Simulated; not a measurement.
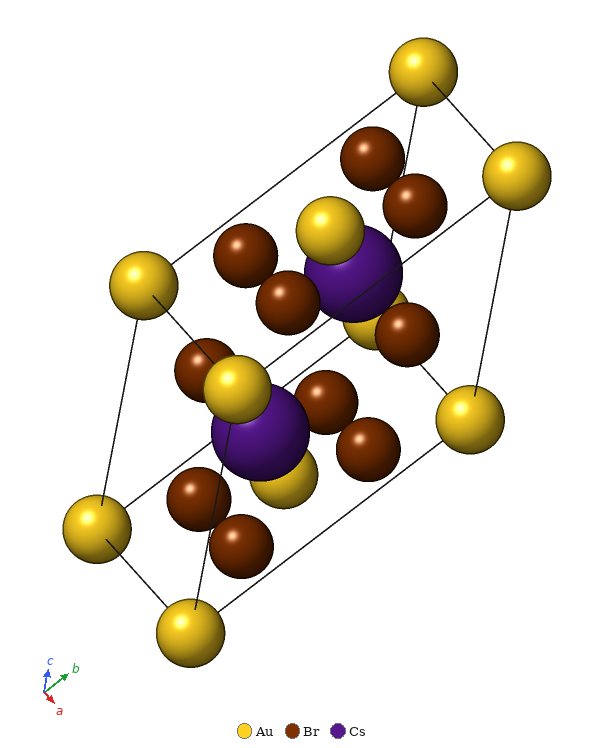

An orthographic spheres-only view of the structure, slightly off an axis. The frame is the simulation cell; atoms at its boundary are shown with their periodic copies.

```xyz
10
Lattice="0.0000 7.6756 0.0000 7.6756 0.0000 0.0000 3.8378 3.8378 -5.5813" Properties=species:S:1:pos:R:3 pbc="T T T"
Au    3.8378    3.8378    0.0000
Br    3.8378    3.8378   -3.0697
Br    7.6756    7.6756   -2.5116
Cs    3.8378    7.6756   -2.7906
Cs    7.6756    3.8378   -2.7906
Br    2.0954    2.0954    0.0000
Br    5.5802    2.0954    0.0000
Br    5.5802    5.5802    0.0000
Br    2.0954    5.5802    0.0000
Au    0.0000    0.0000    0.0000
```

Run with DFT, PAW plane waves, PBE0 and these settings: an energy cutoff of 420 eV, Brillouin-zone sampling on a 2×2×2 mesh, Methfessel-Paxton smearing of 0.032 eV, no spin polarisation.

How are the electrons shared out in a Bader analysis?

Cs +0.87 e; Au +0.26 to +0.49 e; Br -0.50 to -0.37 e.

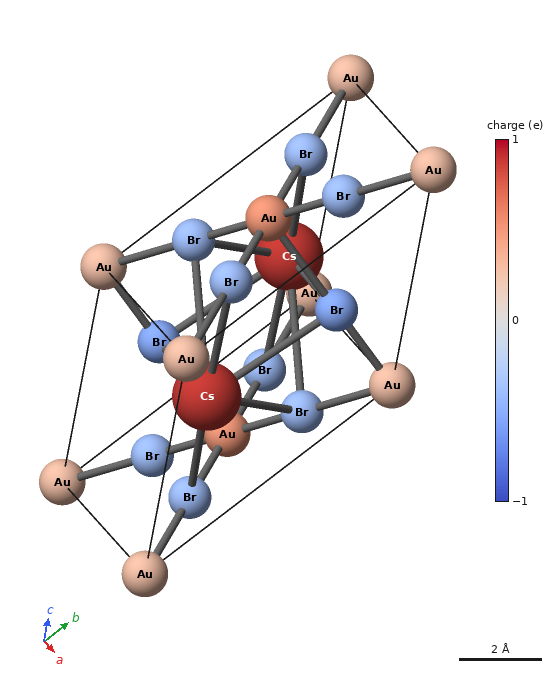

The atoms coloured by those charges.

Shown is a generated cell, made by putting these elements into a known structure type (the compound may or may not exist in this form), as it stood before any relaxation. It was run through an electronic-structure code as a DFT input.

At this level of theory the cell isn't at rest (force components up to 0.7 eV/Å), so its distances can differ from those at equilibrium, the more so the softer the solid.

The run behind this (10 atoms in its input) took 81 s (wall time) on 2 threads (processor not recorded). The program was a development build.
